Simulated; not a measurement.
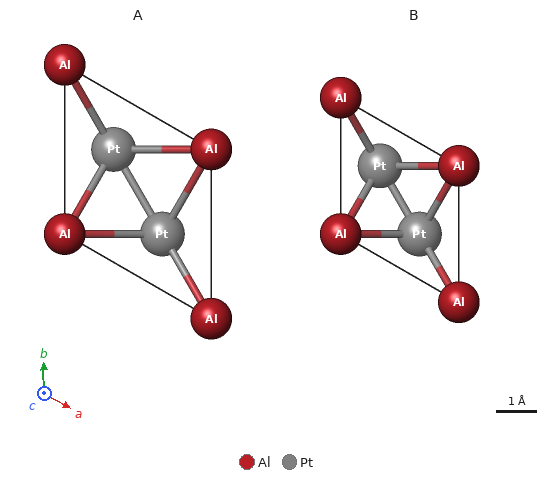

Two geometries of crystalline Al3Pt2 (a generated structure, set up in P6/mmm) (coarse preliminary run), drawn at one scale. One is the start of a relaxation, the other its converged end. Style: ball-and-stick. Shown: the cell of the calculation, along the c axis.

Level of theory: DFT PBE, scalar-relativistic, plane waves, PAW. Set-up: plane-wave cutoff 420 eV; k-point mesh 6 × 6 × 2; occupations gaussian; smearing width 0.1 eV; no spin polarisation; cell and atoms relaxed; force threshold 0.04 eV/Å; at most 70 steps.

Which of the two is the end point?

Structure A is the relaxed one. The energy falls by 2872 meV per atom in 8 accepted moves (10 points after the start). Largest force component: 4.6 eV/Å at the start, 0.0054 eV/Å at the end. The pressure goes from 125.99 to −0.05 GPa. The SCF was repeated twice at an unchanged geometry on a basis and grid sized afresh for the cell, which shifted the energy by 63.5 meV per atom at most. The largest moves relative to the cell, 0.12 Å, are those of Al atoms. Pt stays in place. The volume changes by +54.3 %, with a = b 3.498 → 4.340 Å (+24.1 %), c 7.673 → 7.689 Å (+0.2 %). Among the contacts that change: Pt–Pt 2.019 → 2.505 Å, Al–Pt 2.467 → 2.821 Å, Al–Al 2.835 → 2.593 Å, Al–Al 2.419 → 2.548 Å. The space group stays P6/mmm (No. 191).

Limits of the set-up: the k-point mesh may be coarse for a cell with partly filled bands.

Run time: the PBE cell relaxation behind this (5 atoms in its input) took 22 s on one thread of Arm Neoverse V2, with a peak memory of 0.37 GiB. Launch command: `dft run input.yaml --threads 1 --pin off --max-ram 2560MiB --backend cpu --events-out ev --progress --plain --runs-dir out`. The host was shared, so the time is rough. The program was a development build.
